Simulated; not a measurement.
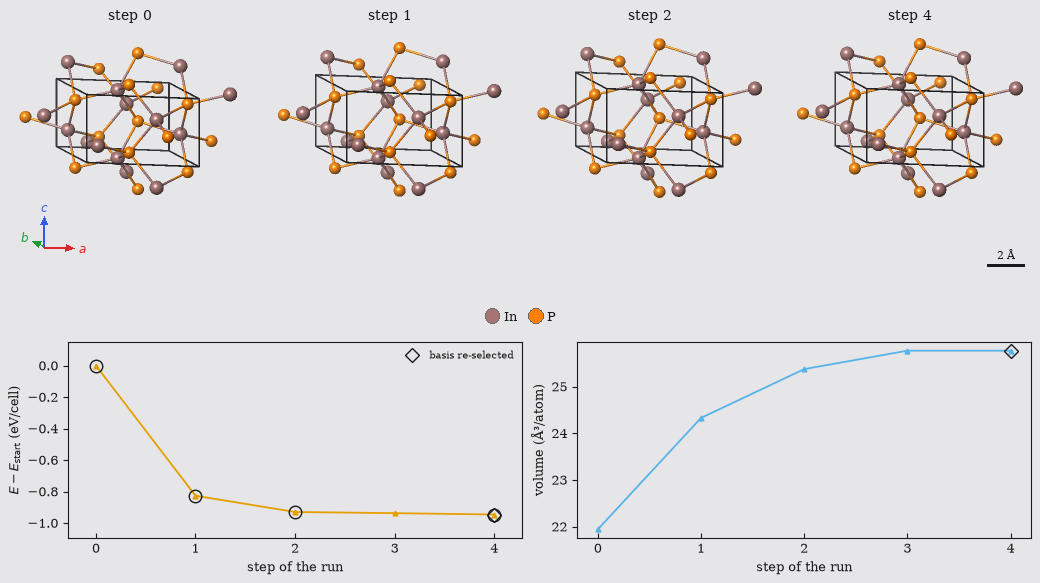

Frames of a relaxation of solid InP (a generated structure, set up in P3_221) (coarse preliminary run), marked on the history of the run. Style: ball-and-stick. Shown: the cell of the calculation, slightly off an axis.

Method: DFT PBE, scalar-relativistic, plane waves, PAW. (plane-wave cutoff 420 eV; k-point mesh 3 × 3 × 4; occupations gaussian; smearing width 0.1 eV; no spin polarisation; cell and atoms relaxed; force threshold 0.04 eV/Å; at most 70 steps)

> What happens along the run?

The largest moves relative to the cell, 0.008 Å, are those of In atoms. By element the largest moves are In 0.008 Å, P 0.002 Å. The volume changes by +17.4 %, with a = b 6.364 → 6.618 Å (+4.0 %), c 3.753 → 4.076 Å (+8.6 %). Near-neighbour distances that change, for instance: In–P 2.441 → 2.600 Å, In–P 2.482 → 2.593 Å. Bond angles that change, for instance: In–P–In 100.5° → 103.3°, P–In–P 100.5° → 103.3°. The space group stays P3_221 (No. 154). Over 3 accepted moves (4 points after the start) the energy falls by 0.946 eV per cell of the calculation. Largest force component: 0.76 eV/Å at the start, 0.011 eV/Å at the end. Pressure: 14.16 GPa at the start and 0.05 GPa at the end. The SCF was repeated once at an unchanged geometry on a basis and grid sized afresh for the cell, which shifted the energy by 8.5 meV per cell of the calculation at most. Energy changes below include the shifts from bases selected anew. From step 0 to 1: P atoms move most (0.02 Å), volume +10.9 %, energy −0.827 eV per cell of the calculation. From step 1 to 2: P atoms move most (0.02 Å), volume +4.3 %, energy −0.103 eV per cell of the calculation. From step 2 to 4: volume +1.6 %, energy −16.0 meV per cell of the calculation.

```tsv
step	E − E(0), meV/atom	largest force component, eV/Å	pressure, GPa	volume, Å³/atom	note
0	0.00	0.7633	14.16	21.940	
1	-137.79	0.0626	3.84	24.328	
2	-154.99	0.0369	1.00	25.373	
3	-156.23	0.0103	0.01	25.768	
4	-157.66	0.0110	0.05	25.768	same geometry, new basis
```

The PBE cell relaxation behind this (6 atoms in its input) took 31 s (wall time) on one thread of Arm Neoverse V1, with a peak memory of 0.36 GiB. The command was `dft run input.yaml --threads 1 --pin off --max-ram 2560MiB --backend cpu --events-out ev --progress --plain --runs-dir out`. The host was shared, so the time is rough. The program was a development build.
